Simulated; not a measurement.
```
CELL_PARAMETERS angstrom
5.42585 0.00000 0.00000
0.00000 5.42585 0.00000
0.00000 0.00000 5.42585
ATOMIC_POSITIONS crystal
Ca 0.25000 0.25000 0.25000
Ca 0.25000 0.75000 0.75000
Ca 0.75000 0.75000 0.25000
Ca 0.75000 0.25000 0.75000
O 0.00000 0.50000 0.50000
O 0.00000 0.50000 0.00000
O 0.50000 0.00000 0.50000
O 0.00000 0.00000 0.50000
O 0.50000 0.00000 0.00000
O 0.50000 0.50000 0.00000
```

Space group Pn-3m; a structure generated by program, which may or may not match a known phase.

The calculation used DFT PBE, scalar-relativistic, plane waves, PAW.

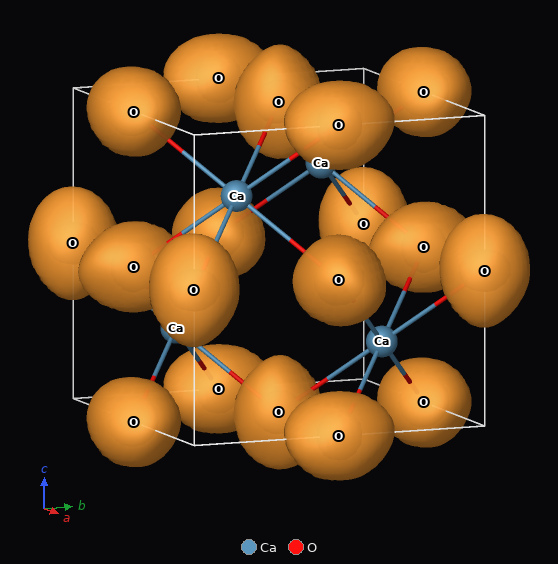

Ca₂O₃. Isosurface of the ELF at 0.75 (orange), seen slightly off an axis. Only the valence region is drawn (cores and ρ < 0.01 e/Å³ removed). Sticks mark near contacts.

Core electrons are frozen (PAW), and the valence fields are smoothed inside the atomic spheres.

Identify the bonds, lone pairs and shells in this picture.

The surface consists of six regions wrapped around O (the valence shell of each), counted in one cell of 10 atoms. Regions shared between cells count once.

Values along some short contacts:
Ca–O (2.35 Å): the ELF is about 0.10 at the midpoint: no shared electron pair shows on this line.

Run time: the PBE cell relaxation behind this (10 atoms in its input) took 70 s (wall time) on one thread of Intel Xeon Platinum 8488C (Sapphire Rapids), with a peak memory of 0.57 GiB. Launch command: `dft run input.yaml --threads 1 --pin off --max-ram 2048MiB --backend cpu --events-out ev --progress --plain --runs-dir out`. The host was shared, so the time is rough. The program was a development build.
